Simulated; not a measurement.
System: YS, space group Fm-3m (No. 225), 2 atoms in the cell.

```yaml
crystal:
  lattice:
    - [0.00000, 2.80125, 2.80125]
    - [2.80125, 0.00000, 2.80125]
    - [2.80125, 2.80125, 0.00000]
  atoms:
    - { symbol: S, position: [0.00000, 0.00000, 0.00000] }
    - { symbol: Y, position: [0.50000, 0.50000, 0.50000] }
```

Level of theory: DFT with PBEsol, PAW plane waves, no spin polarisation, 10×10×10 k mesh, 420 eV cutoff, Fermi-Dirac smearing of 0.1 eV.

Predict the main features of the density of states.

It is a metal. The density of states at the Fermi level is about 1 per eV and cell (mean within 0.25 eV), or 0.5 per atom. By projected weight, the states within 0.3 eV of the Fermi level are Y 4d (85 %). Over the range shown, the centre of the Y 4d weight lies 1.2 eV above the Fermi level, and about 20 % of the shell is filled. The tallest peak in the window is at −4.9 eV; by projected weight it is S 3p (75 %) and Y 4d (25 %).

The structure was built from a prototype or by substitution, so it need not be a known phase. The cell is at −7 GPa in this functional.

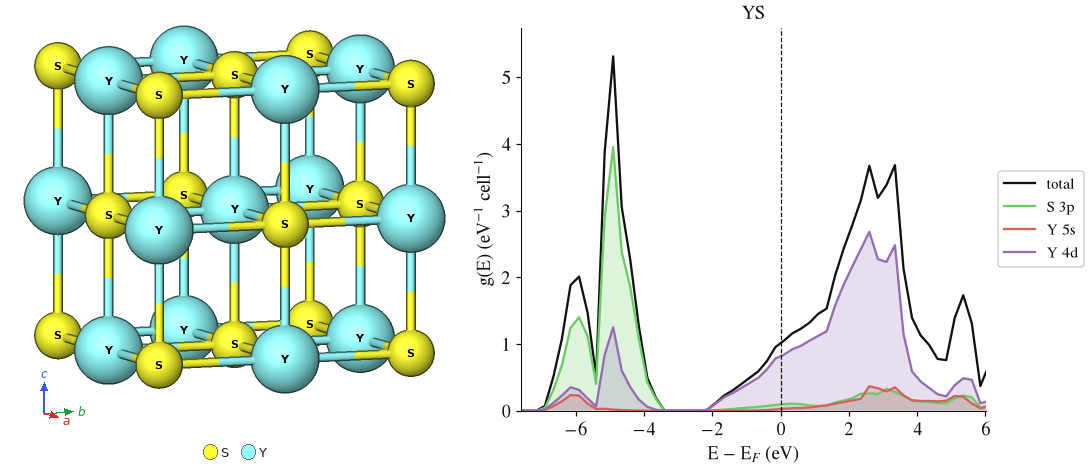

Density of states, beside the structure. Energies are counted from the Fermi level. The partial curves are projected on Löwdin-orthogonalised atomic shells.

The run behind this (2 atoms in its input) took 9.7 s on one thread (processor not recorded). The program was a development build.
